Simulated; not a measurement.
# How much does Cu in Al(100), 2x2 scatter?

How strong a scatterer is Cu in Al(100), 2x2, and does relaxation matter?

Program: an electronic-structure code. Level of theory: plane-wave DFT, PBE, PAW files; ballistic transport by layer matching (Landauer), zero bias; PAW set soft_1, in the first sound run; inputs show where later runs differ. Results are calculated unless marked as measured.

### Step 1. The structure

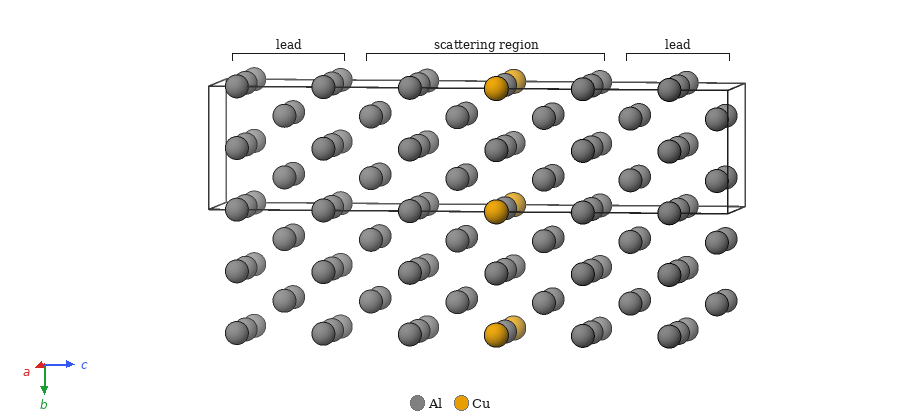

Start, viewed from the side, with the c axis across the page; aluminium grey, copper orange. 1×2×1 cells are drawn. Some periodic images of atoms are drawn too.

The cell holds 48 atoms: 47 Al and 1 Cu. Cell: a = 5.725 Å, b = 5.725 Å, c = 24.288 Å, α = 90.0°, β = 90.0°, γ = 90.0°. It derives from Al. Regions: lead, 24 atoms (24 Al); scattering region, 24 atoms (23 Al and 1 Cu). The structure is stacked along c, and the current runs across the ab planes.

### Step 2. Transmission at ideal sites

The defect sits in one plane of the supercell, all atoms on ideal sites; the layers about the cell's end are the lead. The mesh across the current, 10×10, is finer than the density's, because channels open and close sharply across the zone. Energies from -0.1 to 0.1 eV in steps of 0.05 eV are too few for the program's thermal sum, so it prints no conductance; for a metal the transmission near the Fermi level serves, at a fraction of the cost.

input.yaml

```yaml
crystal:
  lattice:
    - [5.7246940741, 0.0, 0.0]
    - [0.0, 5.7246940741, 0.0]
    - [0.0, 0.0, 24.28782]
  atoms:
    - { symbol: Al, position: [0.0, 0.0, 0.0416666667] }
    - { symbol: Al, position: [0.0, 0.5, 0.0416666667] }
    - { symbol: Al, position: [0.5, 0.0, 0.0416666667] }
    - { symbol: Al, position: [0.5, 0.5, 0.0416666667] }
    - { symbol: Al, position: [0.25, 0.25, 0.125] }
    - { symbol: Al, position: [0.25, 0.75, 0.125] }
    - { symbol: Al, position: [0.75, 0.25, 0.125] }
    - { symbol: Al, position: [0.75, 0.75, 0.125] }
    - { symbol: Al, position: [0.0, 0.0, 0.2083333333] }
    - { symbol: Al, position: [0.0, 0.5, 0.2083333333] }
    - { symbol: Al, position: [0.5, 0.0, 0.2083333333] }
    - { symbol: Al, position: [0.5, 0.5, 0.2083333333] }
    - { symbol: Al, position: [0.25, 0.25, 0.2916666667] }
    - { symbol: Al, position: [0.25, 0.75, 0.2916666667] }
    - { symbol: Al, position: [0.75, 0.25, 0.2916666667] }
    - { symbol: Al, position: [0.75, 0.75, 0.2916666667] }
    - { symbol: Al, position: [0.0, 0.0, 0.375] }
    - { symbol: Al, position: [0.0, 0.5, 0.375] }
    - { symbol: Al, position: [0.5, 0.0, 0.375] }
    - { symbol: Al, position: [0.5, 0.5, 0.375] }
    - { symbol: Al, position: [0.25, 0.25, 0.4583333333] }
    - { symbol: Al, position: [0.25, 0.75, 0.4583333333] }
    - { symbol: Al, position: [0.75, 0.25, 0.4583333333] }
    - { symbol: Al, position: [0.75, 0.75, 0.4583333333] }
    - { symbol: Cu, position: [0.0, 0.0, 0.5416666667] }
    - { symbol: Al, position: [0.0, 0.5, 0.5416666667] }
    - { symbol: Al, position: [0.5, 0.0, 0.5416666667] }
    - { symbol: Al, position: [0.5, 0.5, 0.5416666667] }
    - { symbol: Al, position: [0.25, 0.25, 0.625] }
    - { symbol: Al, position: [0.25, 0.75, 0.625] }
    - { symbol: Al, position: [0.75, 0.25, 0.625] }
    - { symbol: Al, position: [0.75, 0.75, 0.625] }
    - { symbol: Al, position: [0.0, 0.0, 0.7083333333] }
    - { symbol: Al, position: [0.0, 0.5, 0.7083333333] }
    - { symbol: Al, position: [0.5, 0.0, 0.7083333333] }
    - { symbol: Al, position: [0.5, 0.5, 0.7083333333] }
    - { symbol: Al, position: [0.25, 0.25, 0.7916666667] }
    - { symbol: Al, position: [0.25, 0.75, 0.7916666667] }
    - { symbol: Al, position: [0.75, 0.25, 0.7916666667] }
    - { symbol: Al, position: [0.75, 0.75, 0.7916666667] }
    - { symbol: Al, position: [0.0, 0.0, 0.875] }
    - { symbol: Al, position: [0.0, 0.5, 0.875] }
    - { symbol: Al, position: [0.5, 0.0, 0.875] }
    - { symbol: Al, position: [0.5, 0.5, 0.875] }
    - { symbol: Al, position: [0.25, 0.25, 0.9583333333] }
    - { symbol: Al, position: [0.25, 0.75, 0.9583333333] }
    - { symbol: Al, position: [0.75, 0.25, 0.9583333333] }
    - { symbol: Al, position: [0.75, 0.75, 0.9583333333] }
kpoints:
  mp_grid: { grid: [4, 4, 1] }
hamiltonian:
  xc: pbe
  pseudopotentials: { kind: paw, paw: { folder: soft_1 } }
scf:
  occupations: { method: fermi_dirac, width: 0.1 }
output:
  transmission: { leads: [[0, 4]], kmesh: [10, 10], e_range: [-0.1, 0.1], de: 0.05 }
  write_potential: true
  write_density: true
  volumetric_format: npy
  elf: true
```

On the command line:

```
$ dft run input.yaml --threads 4 --pin off --max-ram 15360MiB --backend cpu --events-out ev --progress --plain --runs-dir out
```

Numbers of over 12 decimals in the logs are rounded to 6 here.

Log:

```text
Engine: dft, x86_64-unknown-linux-gnu
Pseudopotentials: kind: paw
Pseudopotential: Al, paw, valence charge 3, recommended cutoff 420 eV (normal), soft_1/Al.paw
Pseudopotential: Cu, paw, valence charge 19, recommended cutoff 420 eV (normal), soft_1/Cu.paw
Functional definition: PBE
  parameter kappa = 0.804
  parameter beta = 0.066725
  exchange = pbe_x(kappa = kappa, mu = beta*pi^2/3)
  correlation = pbe_c(beta = beta)
Crystal: 48 atoms, lattice volume = 795.963 Å³
Basis set: ecut = 420 eV, 15629 PW (Γ)
Bands: 128, of which v1, the nominal top of the filled ones, is band 80 counted from 1 (79 counted from 0)
Symmetry: 16 space group operations
Space group: P4/mmm (ITA 123), of the structure as read, at distance tolerance 9.3e-5 Å
k-points: 6 of 16
Non-local potential: Al, projectors of the file, l = 0: 2, l = 1: 2, l = 2: 1
Non-local potential: Cu, projectors of the file, l = 0: 3, l = 1: 2, l = 2: 3, l = 3: 1
PAW form: soft (Blöchl's): semilocal exchange-correlation on the pseudo side does not see the compensation charge
PAW one-centre angular grid: Al, 110 points (default); XC on 64 Gauss nodes
PAW one-centre angular grid: Cu, 590 points (default); XC on 64 Gauss nodes
Initial density: superposition of atomic densities (chi_scale 0.1, normalization cell, long waves kept (reshape's long-wave potential 0.92 eV rms))
Initial wavefunctions: pseudopotential atomic-orbital guess
Functional: x = pbe(κ = 0.804, μ = 0.219515), c = pbe(β = 0.066725)
SCF iter   1: F=—  HF=-31942.597703 eV  |F-HF|=—  |Δ(HF+E_count)|=         —  Δρ=3.56e-1  dr2=2.75e3  ethr=3.10e-3  ⟨swp⟩=6.7  Hψ=3687  notcnv=0  defer=18
preconditioner: auto → Kerker (q_TF=auto, 2.088 Å⁻¹)  [metal: Δε(μ)=0.023 eV  Ē_g=6.845 eV  σ=0.100 eV  W_gap=0.06  n_scr=112 (ndim 8)  ℏωp=16.2 eV  f_vac=0.000  D(μ)=18.15/eV (n_scr^D=110)]
SCF iter   2: F=—  HF=-32071.666926 eV  |F-HF|=—  |Δ(HF+E_count)|=    1.29e2  Δρ=2.49e-1  dr2=3.61e2  ethr=3.10e-3  ⟨swp⟩=17.5  Hψ=8686  notcnv=0  defer=67
SCF iter   3: F=—  HF=-31917.424736 eV  |F-HF|=—  |Δ(HF+E_count)|=    1.54e2  Δρ=1.40e-1  dr2=1.21e2  ethr=3.10e-3  ⟨swp⟩=8.2  Hψ=4045  notcnv=0  defer=77
SCF iter   4: F=—  HF=-31891.054466 eV  |F-HF|=—  |Δ(HF+E_count)|=    2.64e1  Δρ=2.74e-2  dr2=7.70e0  ethr=3.10e-3  ⟨swp⟩=7.8  Hψ=3263  notcnv=0  defer=80
SCF iter   5: F=—  HF=-31892.600371 eV  |F-HF|=—  |Δ(HF+E_count)|=    1.55e0  Δρ=6.20e-2  dr2=1.98e1  ethr=3.10e-3  ⟨swp⟩=5.2  Hψ=2676  notcnv=0  defer=78
SCF iter   6: F=—  HF=-31889.546597 eV  |F-HF|=—  |Δ(HF+E_count)|=    3.05e0  Δρ=3.94e-2  dr2=8.46e0  ethr=3.10e-3  ⟨swp⟩=2.2  Hψ=1378  notcnv=0  defer=78
SCF iter   7: F=—  HF=-31887.885189 eV  |F-HF|=—  |Δ(HF+E_count)|=    1.66e0  Δρ=8.97e-3  dr2=4.82e-1  ethr=3.10e-3  ⟨swp⟩=5.2  Hψ=2249  notcnv=0  defer=75
SCF iter   8: F=—  HF=-31887.851009 eV  |F-HF|=—  |Δ(HF+E_count)|=   3.42e-2  Δρ=5.87e-3  dr2=1.88e-1  ethr=3.01e-4  ⟨swp⟩=2.2  Hψ=1062  notcnv=0  defer=74
SCF iter   9: F=—  HF=-31887.836821 eV  |F-HF|=—  |Δ(HF+E_count)|=   1.42e-2  Δρ=2.60e-3  dr2=3.48e-2  ethr=1.18e-4  ⟨swp⟩=2.0  Hψ=777  notcnv=0  defer=74
SCF iter  10: F=—  HF=-31887.832197 eV  |F-HF|=—  |Δ(HF+E_count)|=   4.62e-3  Δρ=2.40e-4  dr2=8.15e-4  ethr=2.18e-5  ⟨swp⟩=2.5  Hψ=1171  notcnv=0  defer=74
SCF iter  11: F=—  HF=-31887.832240 eV  |F-HF|=—  |Δ(HF+E_count)|=   4.26e-5  Δρ=4.15e-4  dr2=1.41e-3  ethr=5.09e-7  ⟨swp⟩=2.8  Hψ=1256  notcnv=0  defer=74
SCF iter  12: F=—  HF=-31887.832136 eV  |F-HF|=—  |Δ(HF+E_count)|=   1.04e-4  Δρ=1.20e-4  dr2=1.03e-4  ethr=5.09e-7  ⟨swp⟩=2.0  Hψ=916  notcnv=0  defer=74
SCF iter  13: F=—  HF=-31887.832119 eV  |F-HF|=—  |Δ(HF+E_count)|=   1.69e-5  Δρ=5.65e-6  dr2=3.14e-7  ethr=6.43e-8  ⟨swp⟩=2.5  Hψ=931  notcnv=0  defer=74
SCF iter  14: F=—  HF=-31887.832127 eV  |F-HF|=—  |Δ(HF+E_count)|=   7.78e-6  Δρ=5.36e-6  dr2=2.14e-7  ethr=6.25e-11  ⟨swp⟩=20.7  Hψ=5244  notcnv=0
SCF iter  15: F=-31887.832127 eV  HF=-31887.832127 eV  |F-HF|=3.28e-9  |Δ(HF+E_count)|=   1.97e-8  Δρ=5.50e-7  dr2=1.94e-9  ethr=6.25e-11  ⟨swp⟩=1.0  Hψ=1683  notcnv=0
SCF 1 converged in 15 iterations: F = -31887.832127 eV  dr2 = 1.94e-9
  greatest PAW one-centre occupation: 1.000 electrons in one spin orbital (limit 2), on the Cu atom at site 24 (counted from 0), in its partial waves of l = 0
transmission: 68 of 651 steps passed
transmission: 138 of 651 steps passed
[...]
transmission: 651 of 651 steps passed
SCF converged after 15 iterations
Free energy (F): -31887.832127 eV
Harris-Foulkes:  -31887.832127 eV  (|F-HF|=3.28e-9)
Internal energy: -31887.046821 eV  (E = F + TS)
E sigma→0 (E₀):  -31887.439474 eV
Entropy (-TS):   -0.785305 eV (-16.361 meV/atom)
Fermi energy:    7.872328 eV
--- Per-component energies (eV) ---
  E_band       = -33.175605
  E_kinetic    = 1311.865124
  E_local      = -9083.383736  (includes V_loc(G=0)·N_el)
  E_nonlocal   = 1357.917005
  E_hartree    = 4369.938244
  E_xc         = -1836.170854
  E_vxc        = -1454.681592  (∫ρ·V_xc dr)
  E_paw        = -23876.208341  (= ΣΔE_a)
  E_vpaw       = -904.764235  (= ΣTr[D̂ρ^β])
  E_aug_tail   = 0.000812  (compensation charges beyond the density's cutoff)
  E_ewald      = -4131.005075
  E_smearing   = -0.785305  (= −TS)
  E_closure    = -0.000000  (closes the sum)
  Σ components = -31887.832127   (vs F -31887.832127, Δ=0.00e0)
--- Band table (eV; the first three rows and the last of 6) ---
  k-point 0: bands = [... 76 lower, 7.1913, 7.1913, 7.2630, 7.2947, 7.3085, 7.3222, 7.3520, 7.3520, ... 44 higher]
  k-point 1: bands = [... 76 lower, 7.5338, 7.6087, 7.6449, 7.6674, 7.6764, 7.6960, 7.7969, 8.2393, ... 44 higher]
  k-point 2: bands = [... 76 lower, 7.6284, 7.6714, 7.6993, 7.7402, 7.8744, 8.2922, 8.3142, 8.3255, ... 44 higher]
  k-point 5: bands = [... 76 lower, 8.1786, 8.2788, 8.2788, 8.3084, 8.3865, 8.7778, 8.7828, 8.7913, ... 44 higher]
--- Transmission ---
  basis      : 293 plane waves across, 31 finite elements along
  points     : 21, standing for a mesh of 10 x 10
  energies   : 5 from -0.100000 to 0.100000 eV about the Fermi level, 0.050000 eV apart; the leads are filled to 0.000000 eV, and channels, transmission and decay are at 0.000000 eV
  crystal 0  : Al4, at the sites [0, 4], period 2.0240 Å, over 22.26 Å; its Hamiltonian steps by up to 16.7 meV
    offset         : up to 0.0000 Å between an atom of the period and one for which it stands
    channels       : 6.130000e0 a spin
    conductance    : none, the energies end too early or step too widely for 300 K: set another output.transmission.e_range or a lower de, or, where they end at an eighth of basis.ecutwfc, a higher one
  junction   : crystal 0 to crystal 0, 1.33 to 23.59 Å
    transmission   : 5.388063e0 a spin
    conductance    : none, the energies end too early or step too widely for 300 K: set another output.transmission.e_range or a lower de, or, where they end at an eighth of basis.ecutwfc, a higher one
```

The job ended after 4.1 min (4 threads of Intel Xeon Platinum 8488C (Sapphire Rapids), shared host; peak memory 2.6 GiB; 14 min of CPU time).

Numbers from this step:

| Property | Result |
| --- | --- |
| free energy | -31887.8321 eV |
| energy at zero smearing | -31887.4395 eV |
| Fermi energy | 7.872 eV |
| cell area | 32.77 Å² |
| transmission per spin nearest the Fermi level | 5.388 |
| open channels per spin nearest the Fermi level | 6.13 |
| step of the lead's potential | 16.7 meV |

Per spin. Table of transmission, zone mean by energy, zero at the Fermi level:

```tsv
energy (eV)	transmission, zone mean
-0.1000	5.53
-0.0500	5.45
0.0000	5.39
0.0500	5.63
0.1000	5.68
```

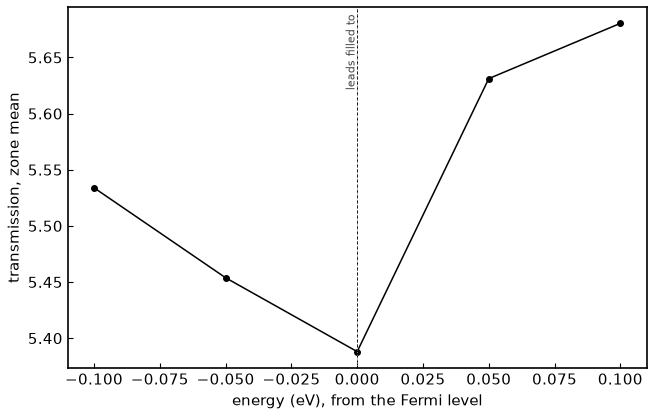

Transmission, zone mean against energy.

Per spin. Open channels, zone mean, lead against energy, zero at the Fermi level:

```tsv
energy (eV)	open channels, zone mean, lead
-0.1000	6.21
-0.0500	6.29
0.0000	6.13
0.0500	6.37
0.1000	6.49
```

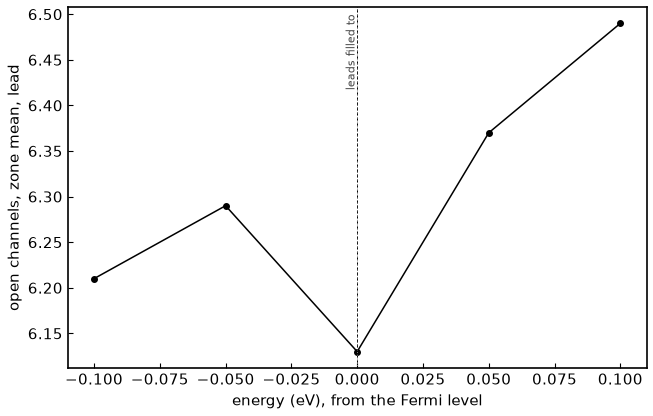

Open channels, zone mean, lead, plotted against energy.

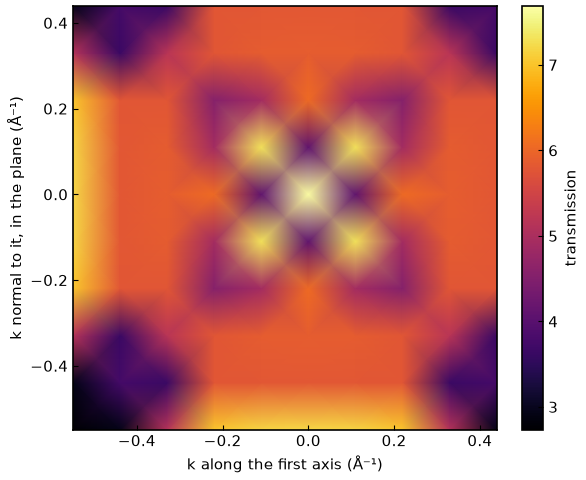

Transmission over k1 and k2. At 0.0000 eV from the Fermi level.

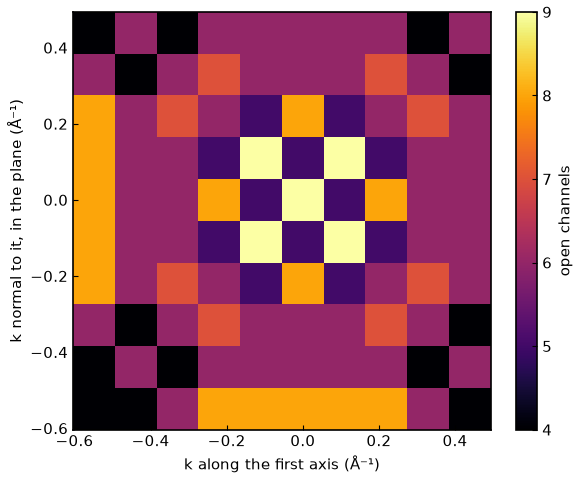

Open channels over k1 and k2. At 0.0000 eV from the Fermi level.

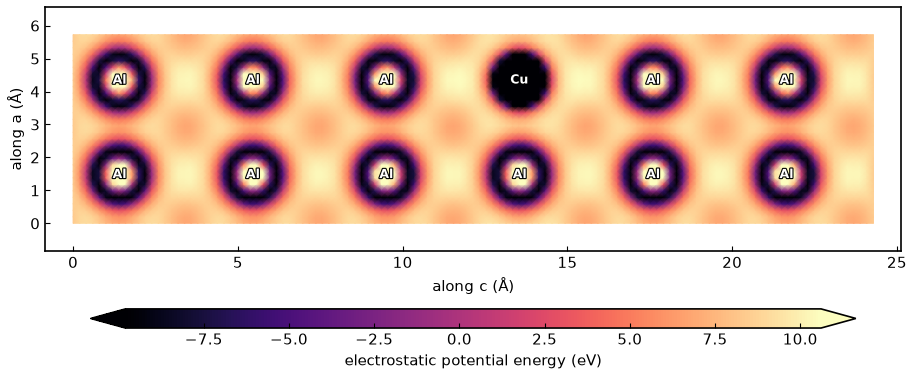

Electrostatic potential energy in the ca plane at fractional y = 0.000, with atoms of Al and Cu within 0.2 Å of it. With pseudopotentials it is smooth inside the atoms' cores, unlike the true potential. The map starts off the cell's origin, so that atoms lie inside it.

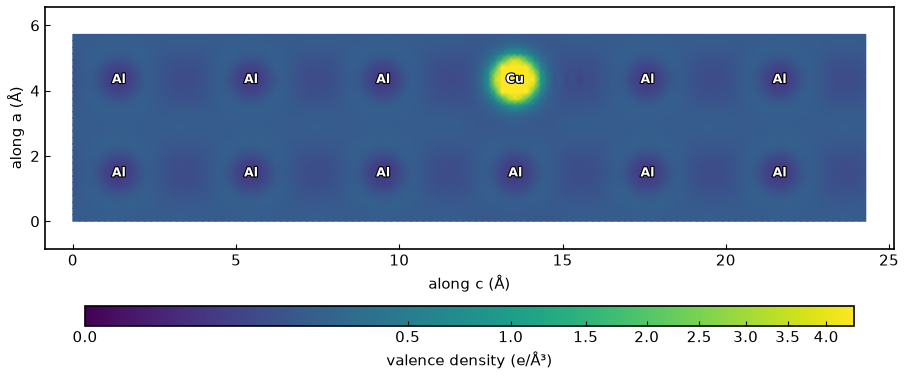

Valence density in the ca plane at fractional y = 0.000, with atoms of Al and Cu within 0.2 Å of it. It is the smooth field of the valence electrons, not physical close to the nuclei. The map starts off the cell's origin, so that atoms lie inside it. The colour scale is stretched toward low values.

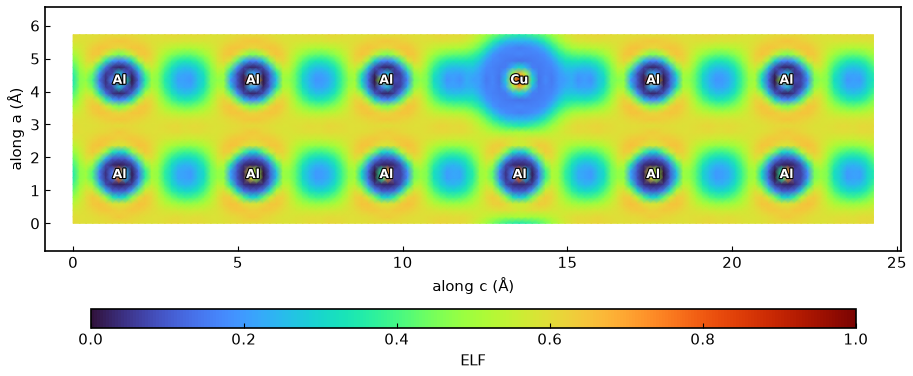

ELF in the ca plane at fractional y = 0.000, with atoms of Al and Cu within 0.2 Å of it. It is the smooth field of the valence electrons, not physical close to the nuclei. The map starts off the cell's origin, so that atoms lie inside it.

Over the solved energies the transmission per spin lies between 5.39 and 5.68, out of 6.30 channels of the lead on average (up to 6.49).

### Step 3. Resistance at ideal sites

This step: plane-wave DFT, PBE, PAW files; ballistic transport by layer matching (Landauer), zero bias; area resistance of the defect plane and resistivity an atomic per cent; PAW set soft_1.

Numbers from this step:

```
area resistance                                                                                 : 0.09498 fΩ m²
T over the leads' mean channel count                                                            : 0.8767
resistivity per at.% scaled from this dense plane, with the factor 3/4 for isotropic scattering : 1.408 µΩ cm
```

Averaged over the energies near the Fermi level, 87.7 % of the channels pass, which makes 0.0950 fΩ m².

By hand, with T and the leads' channels N averaged over the energies near the Fermi level: RA = A (h/2e²)(1/T − 1/N) = 32.77×10⁻²⁰ m² × 12 906 Ω × (1/5.491 − 1/6.263) = 0.0950 fΩ m². Per atomic per cent: RA × A / V_atom × 0.01 × 3/4 = 1.41 µΩ cm, with the host's V_atom = 16.58 Å³.

(Part 1 of 3 ends here.)

[Logs are printed without paths, hosts, clocks, repeated set-up lines and the standing remarks that a program may print on its own settings, such as how far it seeks lower states.]

[Hosts, paths, dates, database ids (printed as entryN), source tags and the programs' standing remarks are cut or masked in the printed files.]
